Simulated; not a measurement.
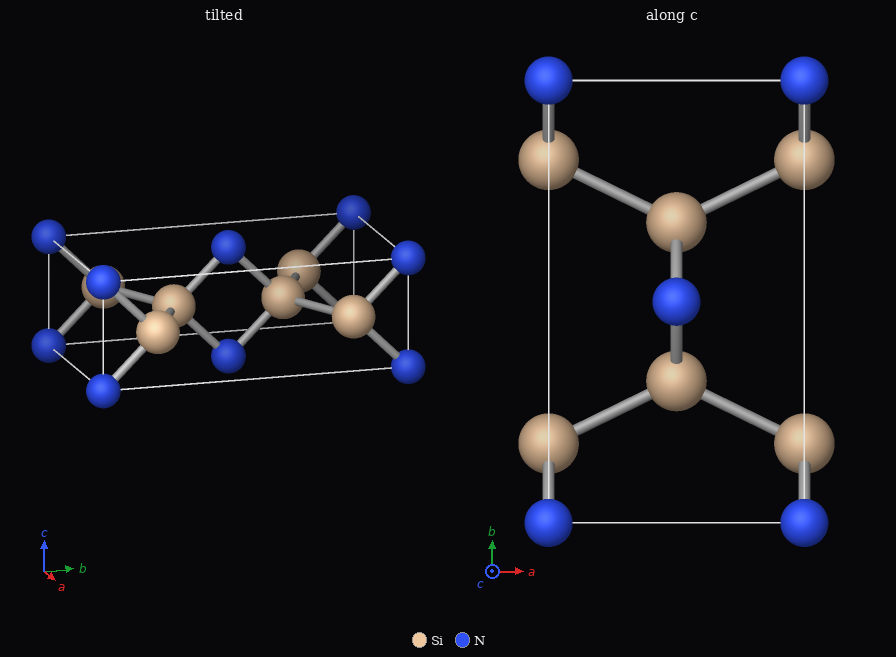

The figure gives a ball-and-stick picture of the atoms, viewed slightly off an axis and along the c axis. One conventional unit cell is framed, with atoms on its boundary repeated. Cell: a = 4.30 Å, b = 7.43 Å, c = 2.62 Å, α = 90.00°, β = 90.00°, γ = 90.00°.

The initial geometry was a structure type filled with these elements by a generator (whether the compound takes this form wasn't checked). Earlier steps of the study may have refined or changed the cell and positions. The program was used for an electronic-structure calculation on it.

Notes on the structure:

Its composition is Si2N. The structure has Cmmm (No. 65) symmetry and a base-centred orthorhombic lattice. Content of the cell: 4 Si, 2 N (Z = 2). Coordination numbers (contacts within bonding distance): Si 4 and N 4.

Theory: DFT PBE, scalar-relativistic, plane waves, PAW. Numerical settings: wavefunction cutoff 420 eV, k-points about 0.14 Å⁻¹ apart, Gaussian smearing of 0.1 eV, no spin polarisation.

Does it come out as a metal, or with a gap?

No gap: in this calculation bands cross the Fermi level.

What does a Bader analysis give?

Si +1.21 e; N -2.42 e.

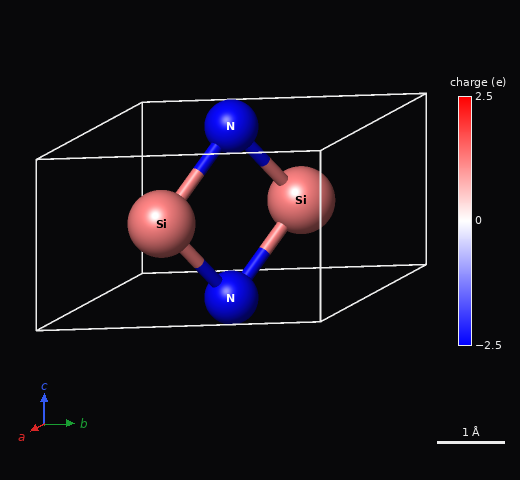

The atoms coloured by those charges. The run's cell of 3 atoms is drawn, so axes and origin can differ from the first picture.

Are forces and stress small enough to call this relaxed?

Yes. All forces vanish to within 0.01 eV/Å. The pressure is 0.0 GPa, close to zero.

Run time: the PBE single point behind this (3 atoms in its input) took 74 s of wall time on one thread of Arm Neoverse V1, with a peak memory of 0.54 GiB. Command: `dft run input.yaml --threads 1 --pin off --max-ram 2560MiB --backend cpu --events-out ev --progress --plain --runs-dir out`. The host was shared, and the program was a development build.
